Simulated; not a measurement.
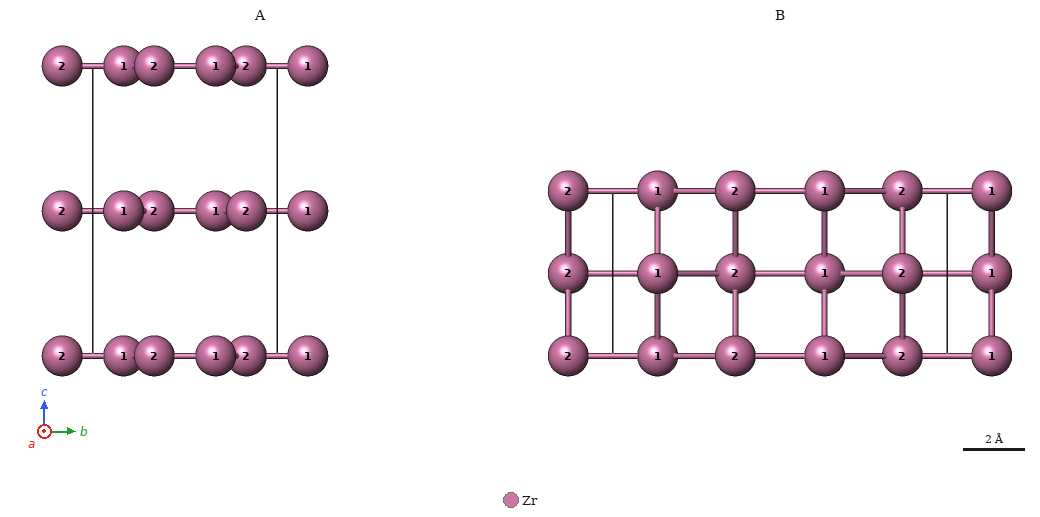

Two geometries of crystalline Zr (built on the C_69 type) (coarse preliminary run), drawn at one scale. One is the start of a relaxation, the other its converged end. The picture is a ball-and-stick view of the conventional cell (4 times the calculation's cell), seen along the a axis. Lengths and directions refer to the drawn axes.

These are results of an electronic-structure code, DFT PBE, scalar-relativistic, plane waves, PAW, not measurements. Settings: plane-wave cutoff 420 eV; k-point mesh 6 × 6 × 6; occupations gaussian; smearing width 0.1 eV; no spin polarisation; cell and atoms relaxed; force threshold 0.04 eV/Å; at most 70 steps.

Q: Which of the two is the end point?

A: Structure B is the relaxed one. Case: C type (Fmmm, No. 69). The largest moves relative to the cell, 0.36 Å, are those of Zr1 and Zr2. Zr1 goes along −b. The volume changes by −6.8 %, with a 3.499 → 3.159 Å (−9.7 %), b 6.060 → 10.995 Å (+81.4 %), c 9.539 → 5.425 Å (−43.1 %). Some distances before and after: Zr1–Zr1 3.499 → 5.720 Å, Zr1–Zr1 (another image) 5.080 → 3.139 Å, Zr1–Zr2 2.020 → 3.006 Å, Zr1–Zr2 (another image) 2.020 → 2.940 Å. New near contacts form: Zr1–Zr1 (5.08 → 3.14 Å), Zr2–Zr2 (5.08 → 3.14 Å). Among the angles between lasting bonds that change: Zr2–Zr1–Zr2 120.0° → 63.4°, Zr2–Zr1–Zr2 120.0° → 148.3°. The space group stays Fmmm (No. 69). After 26 accepted moves (28 points after the start) the energy has fallen by 6231 meV per atom. The largest force component goes from 0.042 to 0.018 eV/Å. Pressure: 72.24 GPa at the start and 0.07 GPa at the end. The SCF was repeated twice at an unchanged geometry on a basis and grid sized afresh for the cell, which shifted the energy by 275 meV per atom at most. The run took roughly 80 core-seconds on a shared host.
